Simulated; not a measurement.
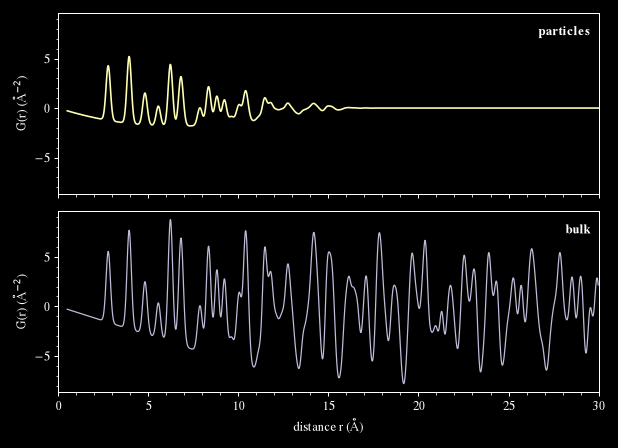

The curve is a calculated X-ray PDF: distances of the static structure, each pair weighted by the product of the atomic numbers (X-ray weights at Q = 0), broadened by Gaussians with σ = 0.12 Å, for spherical particles of Se with the bulk structure: the bulk G(r) is multiplied by the envelope of a sphere of diameter D, 1 − 3r/2D + r³/2D³, with no surface relaxation. The number density is 0.0463 atoms per Å³. It is based on the end point of a relaxation with DFT PBEsol, scalar-relativistic, plane waves, PAW; the starting structure was generated, so it need not be a known form of this composition.

**How large are the particles?**

About 18 Å (1.8 nm): the signal is half of the bulk amplitude at r ≈ 6.2 Å and vanishes at r = D, fading from view somewhat earlier.

**Roughly how many atoms does one particle hold?**

About 140 (number density 0.0463 Å⁻³ times πD³/6).

The PBEsol cell relaxation behind this took 11 s of wall time on one thread (processor not recorded). The program was a development build.
